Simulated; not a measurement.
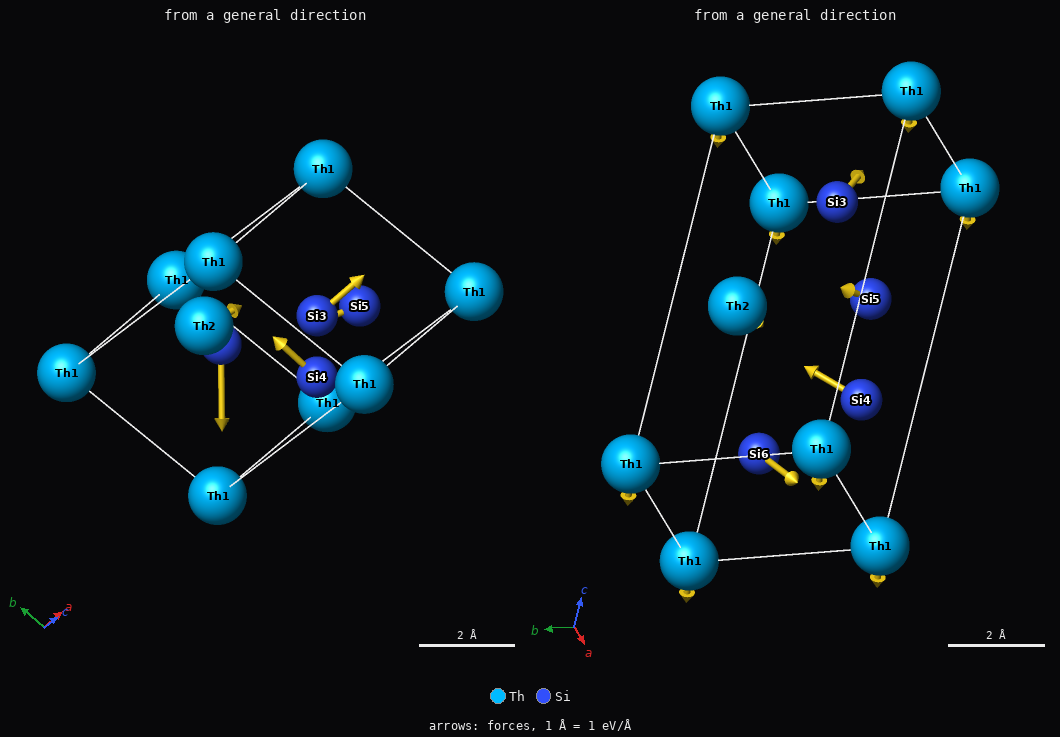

An orthographic spheres-only view of the structure, from two general directions. One cell (the run's own, in a reduced setting) is framed, with atoms on its boundary repeated. The arrows are the computed forces on the atoms.

System: ThSi2. Run with DFT PBE, scalar-relativistic, plane waves, PAW and these settings: E_cut = 420 eV, k-points about 0.22 Å⁻¹ apart, Gaussian smearing of 0.05 eV, no spin polarisation.

Q: Judging by the arrows, is the geometry relaxed?

A: No. The atoms still feel forces of up to about 1.5 eV/Å, far above a usual threshold of 0.01 to 0.03 eV/Å.

Q: Which atom feels the largest force?

A: Si6, about 1.5 eV/Å.

Q: Give the mean magnitude of the force by element.

A: Mean magnitudes: about Th 0.54 eV/Å, Si 1 eV/Å.

It goes back to a structure type known for this compound. The cell was then strained or its atoms displaced on purpose. It was run through an electronic-structure code as a DFT input.

The PBE single point behind this (6 atoms in its input) took 48 s of wall time on 4 threads of Arm Neoverse V1, with a peak memory of 1.4 GiB. The host was shared with other jobs. The program was a development build.
